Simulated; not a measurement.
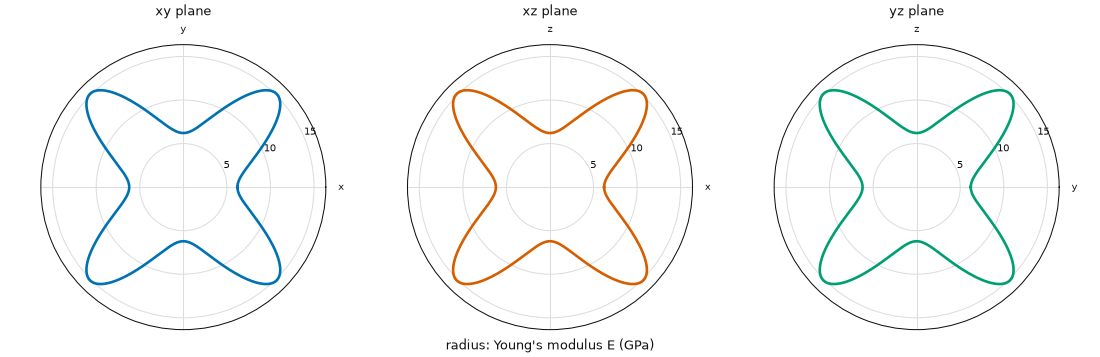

Plotted: Young's modulus as a function of direction in the xy, xz and yz planes.

Computed with an electronic-structure code: plane-wave density functional theory, PAW datasets, Gaussian smearing 0.05 eV: elastic constants from the stress of strained cells with relaxed atoms, Voigt order in the Cartesian frame of the cell vectors, engineering shear strains. Level: r2SCAN, no spin polarisation.

Q: For which of these solids was it computed?
A. LaP, F-43m (No. 216), 36.5 Å³/atom
B. CsCl, Fm-3m (No. 225), 43.0 Å³/atom
C. CaS, Fm-3m (No. 225), 23.1 Å³/atom

A: A, LaP: E along x, y, z: 6.21, 6.21, 6.21 GPa. The others give: CaS, E along x, y, z: 129, 129, 129 GPa; CsCl, E along x, y, z: 32.6, 32.6, 32.6 GPa.

Run times: 3 timed runs behind this (r2SCAN elastic-constant; inputs of 2 atoms) took 11 to 57 s of wall time each, on 2 threads of Arm Neoverse V2. The hosts were shared, and the program was a development build.
